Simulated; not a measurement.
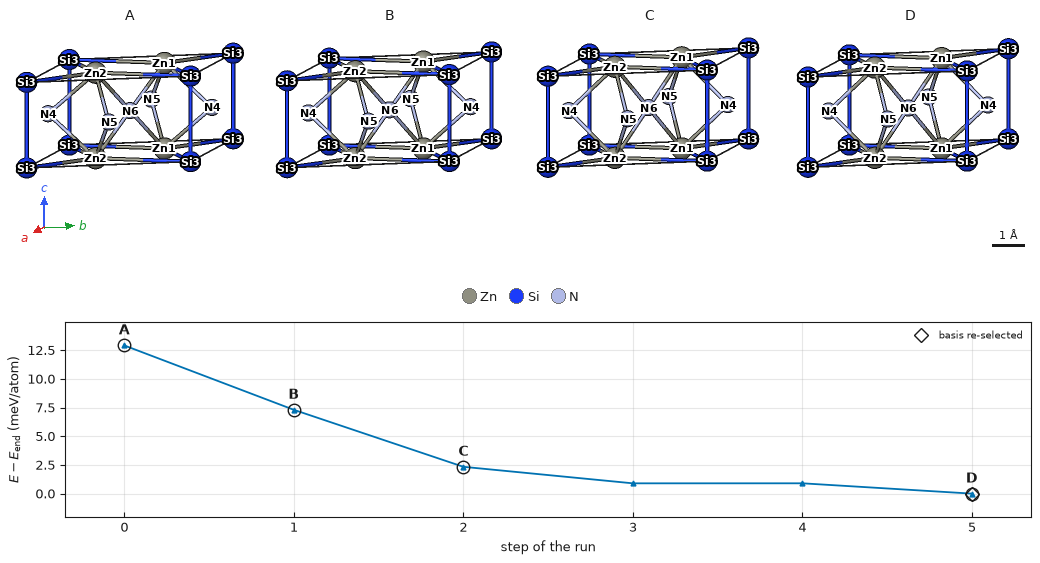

Frames of a relaxation of crystalline Zn$_{2}$SiN$_{3}$ (a generated structure, set up in P6/mmm) (coarse preliminary run), marked on the history of the run. The picture is a ball-and-stick view of the cell of the calculation, seen slightly off an axis.

All numbers below come from DFT PBE, scalar-relativistic, plane waves, PAW.

Input file:
```yaml
crystal:
  lattice:
    - [5.4260248067, 0.0, 0.0]
    - [-2.7130124033, 4.6990753242, 0.0]
    - [0.0, 0.0, 2.7562550227]
  atoms:
    - { symbol: Zn, position: [0.3333333333, 0.6666666667, 0.0] }
    - { symbol: Zn, position: [0.6666666667, 0.3333333333, 0.0] }
    - { symbol: Si, position: [0.0, 0.0, 0.0] }
    - { symbol: "N", position: [0.5, 0.0, 0.5] }
    - { symbol: "N", position: [0.0, 0.5, 0.5] }
    - { symbol: "N", position: [0.5, 0.5, 0.5] }
basis:
  ecutwfc: 420
kpoints:
  mp_grid: { grid: [6, 6, 6] }
hamiltonian:
  xc: pbe
scf:
  occupations: { method: gaussian, width: 0.1 }
  lower_state_search: "off"
output:
  forces: true
  stress: true
  eigenvalues: true
relax:
  adjacent_minimum: "off"
  f_tol: 0.04
  max_steps: 70
  cell: { stress_tol: 0.4 }
```

Run as
```bash
dft run input.yaml --threads 1 --pin off --max-ram 2560MiB --backend cpu --events-out ev --progress --plain --runs-dir out
```

What happens along the run?

Answer. Over 4 accepted moves (5 points after the start) the energy falls by 12.9 meV per atom. All forces vanish by symmetry, so only the cell relaxes. Pressure: 0.82 GPa at the start and 0.07 GPa at the end. At 1 point the geometry stayed and the basis and grid were re-selected for the new cell (energy shift of 0.9 meV per atom at most each time). The atoms keep their places relative to the cell (all moves are under 0.005 Å). Cell: a = b 5.426 → 5.270 Å (−2.9 %), c 2.756 → 2.907 Å (+5.5 %). Volume −0.5 %. Some distances before and after: Si3–Si3 2.756 → 2.907 Å, Zn1–Si3 3.133 → 3.043 Å, Zn1–N4 2.086 → 2.104 Å. Among the angles between lasting bonds that change: Zn1–N6–Zn1 82.7° → 87.4°, Zn1–N6–Zn2 97.3° → 92.6°, N4–Zn2–N4 82.7° → 87.4°. The space group stays P6/mmm (No. 191). Cost: 25 s on 1 thread of Arm Neoverse V1 (shared host), peak memory 0.36 GiB. Energy changes below include the shifts from bases selected anew. From step 0 to 1: volume −0.5 %, energy −5.6 meV per atom. From step 1 to 2: volume +1.0 %, energy −5.0 meV per atom. From step 2 to 5: volume −1.1 %, energy −2.3 meV per atom.

| step | E − E(0), meV/atom | pressure, GPa | volume, Å³/atom | note |
| --- | --- | --- | --- | --- |
| 0 | 0.00 | 0.82 | 11.713 |  |
| 1 | -5.61 | 1.11 | 11.656 |  |
| 2 | -10.58 | -1.60 | 11.779 |  |
| 3 | -12.02 | 0.57 | 11.612 |  |
| 4 | -12.01 | 0.00 | 11.652 |  |
| 5 | -12.91 | 0.07 | 11.652 | same geometry, new basis |

Limits of the set-up: the k-point mesh may be coarse for a cell with partly filled bands.
